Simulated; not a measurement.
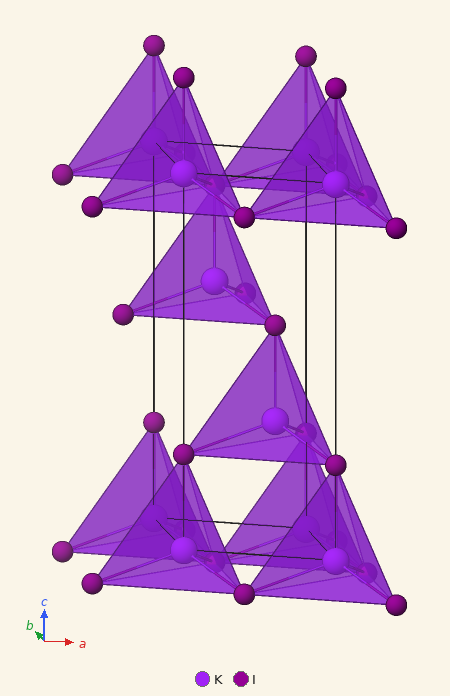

This polyhedral model is shown slightly off an axis. Thin lines show the conventional unit cell, with boundary atoms drawn in all their periodic places. Some atoms of the next cells are drawn as well.

KI, space group R3m (No. 160), a = 5.609 Å, b = 5.609 Å, c = 13.396 Å, α = 90.00°, β = 90.00°, γ = 120.00°. Provenance: a structure type filled with these elements by a generator (whether the compound takes this form wasn't checked). The cell was then strained or its atoms displaced on purpose. A calculation with the program used it as input.

This one geometry was computed with an electronic-structure code (DFT, plane waves, PAW) at three levels of theory: r2SCAN, PBE and HSE06. It was relaxed with r2SCAN and then strained.

How does the band gap change with the level of theory?

PBE: a gap of 3.95 eV, direct; r2SCAN: a gap of 4.48 eV, direct; HSE06: a gap of 4.89 eV, direct.

Collect the results in a table.

| level | cutoff (eV) | k-mesh of the run's cell | gap (eV) | pressure (GPa) |
| --- | --- | --- | --- | --- |
| r2SCAN | 500 | 6×6×6 | 4.48 | 0.2 |
| PBE | 420 | 6×6×6 | 3.95 | 0.4 |
| HSE06 | 420 | 4×4×4 | 4.89 | 0.3 |

Gaps are taken on the k-mesh or band path of each run.

Wall time of the runs with 2 atoms in the input: PBE single point, 4.9 s; r2SCAN single point, 9.5 s; HSE06 single point, 67 s. They ran on 4 threads (processor not recorded). The times give a sense of scale, and aren't a controlled comparison. The program was a development build.
